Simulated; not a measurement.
## SnO2: single-point calculation

The run: single-point calculation of SnO2 (P4₂/mnm, 6 atoms in the cell). Method and program: DFT, PBE, plane waves, PAW, spin-orbit coupling.

The structure was built on a prototype by a generator; it need not be a known phase. Some settings of this run were made unusual or wrong on purpose. Figures and captions count atoms from 1; the log counts them from 0 in places.

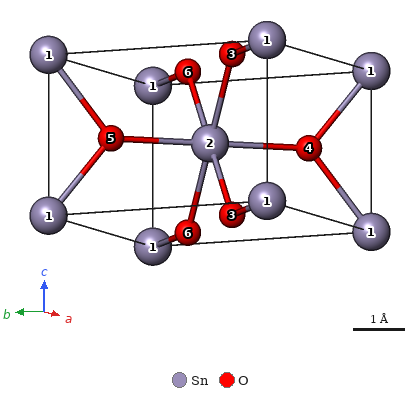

Fig. 1: The structure (ball-and-stick view of the cell of the calculation, seen at an oblique angle; atoms are numbered from 1 in the order of the input). An atom can appear more than once, as a periodic image. Near neighbours in the periodic cell (some may lie outside the picture): Sn has 6 O at 2.09 Å; O has 3 Sn at 2.09 Å.

**Input**
```yaml
crystal:
  lattice:
    - [4.8265116508, 0.0, 0.0]
    - [0.0, 4.8265116508, 0.0]
    - [0.0, 0.0, 3.2391527716]
  atoms:
    - { symbol: Sn, position: [0.0, 0.0, 0.0] }
    - { symbol: Sn, position: [0.5, 0.5, 0.5] }
    - { symbol: O, position: [0.3065245299, 0.3065245299, 0.0] }
    - { symbol: O, position: [0.8065245299, 0.1934754701, 0.5] }
    - { symbol: O, position: [0.1934754701, 0.8065245299, 0.5] }
    - { symbol: O, position: [0.6934754701, 0.6934754701, 0.0] }
basis:
  ecutwfc: 420
  ecutrho_ratio: 4
kpoints:
  mp_grid: { grid: [6, 6, 10] }
hamiltonian:
  xc: pbe
scf:
  occupations: { method: gaussian, width: 0.05 }
  mixing: { algorithm: broyden, beta: 1.0, ndim: 1, preconditioner: none }
  max_iter: 80
output:
  forces: true
  stress: true
magnetization:
  noncollinear: true
  spin_orbit: true
```

Launched with:
```bash
dft run input.yaml --threads 4 --pin off --max-ram 7168MiB --backend cpu --events-out ev --progress --plain --runs-dir out
```

**Log**
```
Engine: dft, aarch64-unknown-linux-gnu
Pseudopotentials: kind: paw_fr
Pseudopotential: Sn, paw_fr, valence charge 14, recommended cutoff 420 eV (normal), Sn.paw#standard-fr
Pseudopotential: O, paw_fr, valence charge 6, recommended cutoff 420 eV (normal), O.paw#standard-fr
Functional definition: PBE
  parameter kappa = 0.804
  parameter beta = 0.06672455060314922
  exchange = pbe_x(kappa = kappa, mu = beta*pi^2/3)
  correlation = pbe_c(beta = beta)
non-collinear run that drives no moment, with spin-orbit: no starting moment large enough to seed its density (crystal.atoms[].spin), no starting occupations that ask for one, no magnetisation constraint and no magnetic field, so the semilocal B_xc is pinned to zero
Crystal: 6 atoms, lattice volume = 75.457 Å³
Basis set: ecut = 420 eV, 1495 PW (Γ), exchange–correlation on 72×72×48 points (8 copies of the dense FFT grid, shifted against one another)
Bands: 64, of which v1, the nominal top of the filled ones, is band 52 counted from 1 (51 counted from 0)
Symmetry: 16 space group operations + 16 with time reversal
Magnetic group: BNS 136.496 (UNI 1156), of the structure as read, at distance tolerance 4.2e-5 Å
k-points: 60 of 360
Projection manifold: j_resolved (fully-relativistic pseudo-atomic orbitals)
Non-local potential: Sn, projectors of the file, l = 0: 2, l = 1: 4, l = 2: 4, l = 3: 4
Non-local potential: O, projectors of the file, l = 0: 2, l = 1: 4, l = 2: 2
PAW form: soft (Blöchl's): semilocal exchange-correlation on the pseudo side does not see the compensation charge
PAW one-centre angular grid: Sn, 590 points (default); XC on 64 Gauss nodes
PAW one-centre angular grid: O, 110 points (default); XC on 64 Gauss nodes
Initial density: superposition of atomic densities (chi_scale 0.1, normalization cell, long waves kept (reshape's long-wave potential 0.00 eV rms))
Initial wavefunctions: pseudopotential atomic-orbital guess
Functional: x = pbe(κ = 0.804, μ = 0.2195149727645171), c = pbe(β = 0.06672455060314922)
SCF iter   1: F=—  HF=-14323.176764 eV  |F-HF|=—  |Δ(HF+E_count)|=         —  Δρ=8.37e-2  dr2=3.79e0  dr2_m=0.00e0 (ungated)  ethr=3.10e-3  |M|=0.00e0 ∫|m|=0.00e0 μB  |m|>n=0.0e0 m-floor=0.0e0 τ_xc=0.0e0  β_m=1.00  ⟨swp⟩=6.3  Hψ=9491  notcnv=0  defer=78
SCF iter   2: F=—  HF=-14324.232460 eV  |F-HF|=—  |Δ(HF+E_count)|=    1.06e0  Δρ=1.09e-1  dr2=6.72e0  dr2_m=0.00e0 (ungated)  ethr=3.10e-3  |M|=0.00e0 ∫|m|=0.00e0 μB  |m|>n=0.0e0 m-floor=0.0e0 τ_xc=0.0e0  β_m=1.00  ⟨swp⟩=3.7  Hψ=4277  notcnv=0  defer=364  κ⁻¹=1.0e0(r=1)
SCF iter   3: F=—  HF=-14322.390588 eV  |F-HF|=—  |Δ(HF+E_count)|=    1.84e0  Δρ=2.66e-2  dr2=4.48e-1  dr2_m=0.00e0 (ungated)  ethr=3.10e-3  |M|=0.00e0 ∫|m|=0.00e0 μB  |m|>n=0.0e0 m-floor=0.0e0 τ_xc=0.0e0  β_m=1.00  ⟨swp⟩=3.1  Hψ=3509  notcnv=0  defer=404  κ⁻¹=1.0e0(r=1)
SCF iter   4: F=—  HF=-14322.253829 eV  |F-HF|=—  |Δ(HF+E_count)|=   1.37e-1  Δρ=7.53e-3  dr2=3.65e-2  dr2_m=0.00e0 (ungated)  ethr=8.62e-4  |M|=0.00e0 ∫|m|=0.00e0 μB  |m|>n=0.0e0 m-floor=0.0e0 τ_xc=0.0e0  β_m=1.00  ⟨swp⟩=3.0  Hψ=3955  notcnv=0  defer=404  κ⁻¹=1.0e0(r=1)
SCF iter   5: F=—  HF=-14322.235308 eV  |F-HF|=—  |Δ(HF+E_count)|=   1.85e-2  Δρ=4.77e-3  dr2=1.09e-2  dr2_m=0.00e0 (ungated)  ethr=7.02e-5  |M|=0.00e0 ∫|m|=0.00e0 μB  |m|>n=0.0e0 m-floor=0.0e0 τ_xc=0.0e0  β_m=1.00  ⟨swp⟩=2.7  Hψ=3675  notcnv=0  defer=404  κ⁻¹=1.0e0(r=1)
SCF iter   6: F=—  HF=-14322.237085 eV  |F-HF|=—  |Δ(HF+E_count)|=   1.78e-3  Δρ=6.50e-3  dr2=2.45e-2  dr2_m=0.00e0 (ungated)  ethr=2.10e-5  |M|=0.00e0 ∫|m|=0.00e0 μB  |m|>n=0.0e0 m-floor=0.0e0 τ_xc=0.0e0  β_m=1.00  ⟨swp⟩=3.0  Hψ=3625  notcnv=0  defer=404  κ⁻¹=1.0e0(r=1)
SCF iter   7: F=—  HF=-14322.231489 eV  |F-HF|=—  |Δ(HF+E_count)|=   5.60e-3  Δρ=2.12e-3  dr2=3.20e-3  dr2_m=0.00e0 (ungated)  ethr=2.10e-5  |M|=0.00e0 ∫|m|=0.00e0 μB  |m|>n=0.0e0 m-floor=0.0e0 τ_xc=0.0e0  β_m=1.00  ⟨swp⟩=2.4  Hψ=3493  notcnv=0  defer=404  κ⁻¹=1.0e0(r=1)
SCF iter   8: F=—  HF=-14322.230184 eV  |F-HF|=—  |Δ(HF+E_count)|=   1.31e-3  Δρ=9.31e-4  dr2=4.68e-4  dr2_m=0.00e0 (ungated)  ethr=6.16e-6  |M|=0.00e0 ∫|m|=0.00e0 μB  |m|>n=0.0e0 m-floor=0.0e0 τ_xc=0.0e0  β_m=1.00  ⟨swp⟩=2.0  Hψ=3436  notcnv=0  defer=404  κ⁻¹=1.0e0(r=1)
SCF iter   9: F=—  HF=-14322.230010 eV  |F-HF|=—  |Δ(HF+E_count)|=   1.74e-4  Δρ=9.97e-4  dr2=5.26e-4  dr2_m=0.00e0 (ungated)  ethr=9.01e-7  |M|=0.00e0 ∫|m|=0.00e0 μB  |m|>n=0.0e0 m-floor=0.0e0 τ_xc=0.0e0  β_m=1.00  ⟨swp⟩=2.0  Hψ=3278  notcnv=0  defer=404  κ⁻¹=1.0e0(r=1)
SCF iter  10: F=—  HF=-14322.230013 eV  |F-HF|=—  |Δ(HF+E_count)|=   2.78e-6  Δρ=8.41e-4  dr2=4.70e-4  dr2_m=0.00e0 (ungated)  ethr=9.01e-7  |M|=0.00e0 ∫|m|=0.00e0 μB  |m|>n=0.0e0 m-floor=0.0e0 τ_xc=0.0e0  β_m=1.00  ⟨swp⟩=3.3  Hψ=4049  notcnv=0  defer=404  κ⁻¹=1.0e0(r=1)
SCF iter  11: F=—  HF=-14322.229865 eV  |F-HF|=—  |Δ(HF+E_count)|=   1.48e-4  Δρ=2.03e-4  dr2=2.69e-5  dr2_m=0.00e0 (ungated)  ethr=9.01e-7  |M|=0.00e0 ∫|m|=0.00e0 μB  |m|>n=0.0e0 m-floor=0.0e0 τ_xc=0.0e0  β_m=1.00  ⟨swp⟩=2.0  Hψ=3287  notcnv=0  defer=404  κ⁻¹=1.0e0(r=1)
SCF iter  12: F=—  HF=-14322.229849 eV  |F-HF|=—  |Δ(HF+E_count)|=   1.56e-5  Δρ=1.63e-4  dr2=1.31e-5  dr2_m=0.00e0 (ungated)  ethr=5.18e-8  |M|=0.00e0 ∫|m|=0.00e0 μB  |m|>n=0.0e0 m-floor=0.0e0 τ_xc=0.0e0  β_m=1.00  ⟨swp⟩=2.0  Hψ=3466  notcnv=0  defer=404  κ⁻¹=1.0e0(r=1)
SCF iter  13: F=—  HF=-14322.229850 eV  |F-HF|=—  |Δ(HF+E_count)|=   1.03e-6  Δρ=1.94e-4  dr2=2.26e-5  dr2_m=0.00e0 (ungated)  ethr=2.51e-8  |M|=0.00e0 ∫|m|=0.00e0 μB  |m|>n=0.0e0 m-floor=0.0e0 τ_xc=0.0e0  β_m=1.00  ⟨swp⟩=2.8  Hψ=3388  notcnv=0  defer=404  κ⁻¹=1.0e0(r=1)
SCF iter  14: F=—  HF=-14322.229845 eV  |F-HF|=—  |Δ(HF+E_count)|=   5.35e-6  Δρ=6.23e-5  dr2=2.77e-6  dr2_m=0.00e0 (ungated)  ethr=2.51e-8  |M|=0.00e0 ∫|m|=0.00e0 μB  |m|>n=0.0e0 m-floor=0.0e0 τ_xc=0.0e0  β_m=1.00  ⟨swp⟩=2.0  Hψ=3296  notcnv=0  defer=404  κ⁻¹=1.0e0(r=1)
SCF iter  15: F=—  HF=-14322.229844 eV  |F-HF|=—  |Δ(HF+E_count)|=   1.24e-6  Δρ=2.94e-5  dr2=4.37e-7  dr2_m=0.00e0 (ungated)  ethr=5.33e-9  |M|=0.00e0 ∫|m|=0.00e0 μB  |m|>n=0.0e0 m-floor=0.0e0 τ_xc=0.0e0  β_m=1.00  ⟨swp⟩=2.0  Hψ=3114  notcnv=0  defer=404  κ⁻¹=1.0e0(r=1)
SCF iter  16: F=—  HF=-14322.229844 eV  |F-HF|=—  |Δ(HF+E_count)|=   5.25e-8  Δρ=3.73e-5  dr2=7.55e-7  dr2_m=0.00e0 (ungated)  ethr=8.40e-10  |M|=0.00e0 ∫|m|=0.00e0 μB  |m|>n=0.0e0 m-floor=0.0e0 τ_xc=0.0e0  β_m=1.00  ⟨swp⟩=2.0  Hψ=3289  notcnv=0  defer=404  κ⁻¹=1.0e0(r=1)
SCF iter  17: F=—  HF=-14322.229843 eV  |F-HF|=—  |Δ(HF+E_count)|=   1.11e-7  Δρ=2.05e-5  dr2=2.89e-7  dr2_m=0.00e0 (ungated)  ethr=8.40e-10  |M|=0.00e0 ∫|m|=0.00e0 μB  |m|>n=0.0e0 m-floor=0.0e0 τ_xc=0.0e0  β_m=1.00  ⟨swp⟩=3.4  Hψ=4085  notcnv=0  defer=404  κ⁻¹=1.0e0(r=1)
SCF iter  18: F=-14322.229843 eV  HF=-14322.229843 eV  |F-HF|=3.71e-8  |Δ(HF+E_count)|=   9.67e-8  Δρ=6.61e-6  dr2=2.79e-8  dr2_m=0.00e0 (ungated)  ethr=1.92e-10  |M|=0.00e0 ∫|m|=0.00e0 μB  |m|>n=0.0e0 m-floor=0.0e0 τ_xc=0.0e0  ⟨swp⟩=3.0  Hψ=7644  notcnv=0
SCF 1 converged in 18 iterations: F = -14322.229843 eV  dr2 = 2.79e-8
  greatest PAW one-centre occupation: 0.995 electrons in one spin orbital (limit 2), on the Sn atom at site 0 (counted from 0), in its partial waves of l = 2
```

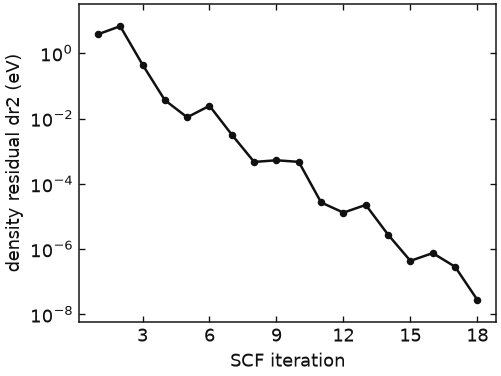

Fig. 2: Convergence of the self-consistent field: density residual dr2 against the SCF iteration. The residual comes down, with one marked jump up, by a factor of about 2, at step 6.

```
SCF converged after 18 iterations
Stability not checked: this state was not tested for a lower state beside it, because the mixer in use, unlike msr1, does not test its closes by its own steps (another_mixer; see scf.mixing.algorithm and scf.lower_state_search)
Magnetization: |M| = 0.0000 μB,  M = (+0.0000, +0.0000, +0.0000) μB
Absolute magnetization: 0.0000 μB (∫|m|)
  site 0: m = (+0.0000, +0.0000, +0.0000) μB, |m| = 0.0000 μB  (R = 0.86 Å)
  site 1: m = (+0.0000, +0.0000, +0.0000) μB, |m| = 0.0000 μB  (R = 0.86 Å)
  site 2: m = (+0.0000, +0.0000, +0.0000) μB, |m| = 0.0000 μB  (R = 0.86 Å)
  site 3: m = (+0.0000, +0.0000, +0.0000) μB, |m| = 0.0000 μB  (R = 0.86 Å)
  site 4: m = (+0.0000, +0.0000, +0.0000) μB, |m| = 0.0000 μB  (R = 0.86 Å)
  site 5: m = (+0.0000, +0.0000, +0.0000) μB, |m| = 0.0000 μB  (R = 0.86 Å)
Free energy (F): -14322.229843 eV
Harris-Foulkes:  -14322.229843 eV  (|F-HF|=3.71e-8)
Internal energy: -14322.229843 eV  (E = F + TS)
E sigma→0 (E₀):  -14322.229843 eV
Fermi energy:    9.082271 eV
--- Per-component energies (eV) ---
  E_band       = -154.482584
  E_kinetic    = 1078.217159
  E_local      = -2962.536225  (includes V_loc(G=0)·N_el)
  E_nonlocal   = 134.191761
  E_hartree    = 1523.390174
  E_xc         = -1053.731702
  E_vxc        = -561.757841  (∫ρ·V_xc dr)
  E_paw        = -8932.765912  (= ΣΔE_a)
  E_vpaw       = -889.376886  (= ΣTr[D̂ρ^β])
  E_aug_tail   = 0.009862  (compensation charges beyond the density's cutoff)
  E_ewald      = -4109.004961
  E_smearing   = -0.000000  (= −TS)
  E_closure    = 0.000000  (closes the sum)
  Σ components = -14322.229843   (vs F -14322.229843, Δ=0.00e0)
--- Forces (eV/Å), atoms counted from 1 ---
  atom   1  Sn     0.00000000    -0.00000000     0.00000000
  atom   2  Sn    -0.00000000     0.00000000     0.00000000
  atom   3  O      0.00694669     0.00694669     0.00000000
  atom   4  O      0.00694669    -0.00694669     0.00000000
  atom   5  O     -0.00694669     0.00694669     0.00000000
  atom   6  O     -0.00694669    -0.00694669     0.00000000
  max |Σ_I F_I| component: 3.47e-18 eV/Å
--- Stress (GPa, compression-positive) ---
       -0.009700       0.000000       0.000000
        0.000000      -0.009700       0.000000
        0.000000       0.000000      -0.137064
  P = ⅓ Tr σ = -0.0522 GPa (-0.522 kbar)
```

**Outcome**

| quantity | value |
| --- | --- |
| outcome | converged |
| space group (tolerance 0.01 Å) | P4₂/mnm (136) |
| electrons treated | 52 |
| free energy | −14322.2298 eV |
| Fermi energy | 9.082 eV |
| net moment of the cell | 0.00 μB |
| integrated absolute moment | 0.00 μB |
| pressure | −0.05 GPa |
| largest force (length of the vector) | 0.010 eV/Å |
| hardware | 4 threads of Arm Neoverse V1, 24 GiB of memory available, shared host |
| wall time | 29 s (CPU time 1.9 min) |
| peak memory | 0.84 GiB |

**Remarks**

The input was spoiled on purpose: mixing far too strong (`scf.mixing`). It hardly changed the energy here: the run converged to that of the sound run within 1 meV per atom.
